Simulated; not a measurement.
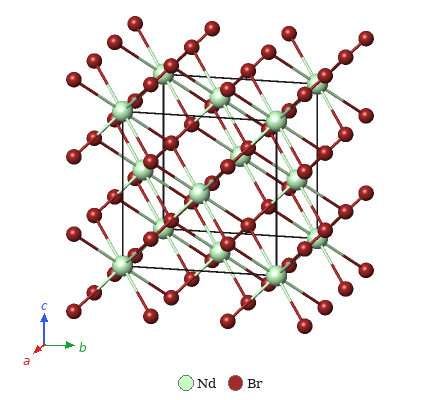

The structure; the drawing may span several cells.

Given this structure, the input geometry of an electronic-structure calculation (not necessarily at equilibrium); the starting structure was generated, so it need not be a known form of this composition, written in its standard cell:

```cif
data_structure
_symmetry_space_group_name_H-M 'Fm-3m'
_symmetry_Int_Tables_number 225
_cell_length_a 7.2186
_cell_length_b 7.2186
_cell_length_c 7.2186
_cell_angle_alpha 90.000
_cell_angle_beta 90.000
_cell_angle_gamma 90.000
_cell_volume 376.15
loop_
_atom_site_label
_atom_site_type_symbol
_atom_site_symmetry_multiplicity
_atom_site_Wyckoff_symbol
_atom_site_fract_x
_atom_site_fract_y
_atom_site_fract_z
_atom_site_occupancy
Nd1 Nd 4 a 0.00000 0.00000 0.00000 1
Br1 Br 8 c 0.25000 0.75000 0.75000 1
```

**What does the kinematic electron diffraction pattern along [001] look like at 300 kV (B = 0.3 Å²)?**

The spots form a square net with both shortest vectors at d = 3.61 Å, 90.0° apart. They are 2 0 0 (weak) and 0 2 0 (weak). The pattern has symmetry 4mm. The lattice centring (F) removes all reflections that break h + k = 2n, h + l = 2n; reflections such as 0 6 0, 6 0 0 are allowed by the space group alone, but for these atoms absent or too weak to see.

Strongest reflections with d > 1.11 Å, one of each family (|F|² from tabulated Gaussian fits of the electron scattering factors, times a small damping for the curvature of the Ewald sphere):

| hkl | d (Å) | I (strongest = 100) |
| --- | --- | --- |
| 2 2 0 | 2.552 | 100 |
| 4 0 0 | 1.805 | 53 |
| 4 4 0 | 1.276 | 23 |
| 6 2 0 | 1.141 | 17 |
| 2 0 0 | 3.609 | 1 |
| 4 2 0 | 1.614 | 1 |

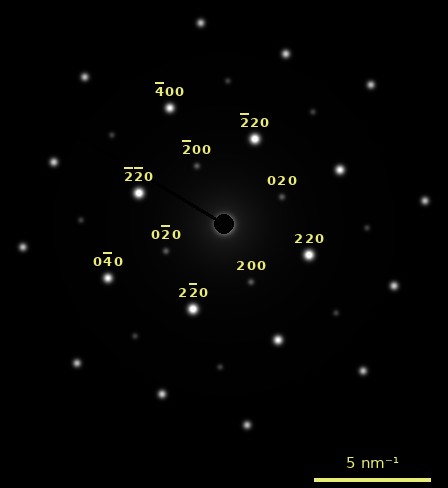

Calculated pattern, seen from the source side with [001] pointing towards the source.

Cost: the calculation behind this (3 atoms in its input, 3 SCF iterations) took 16 s on 4 threads (processor not recorded). The program was a development build.
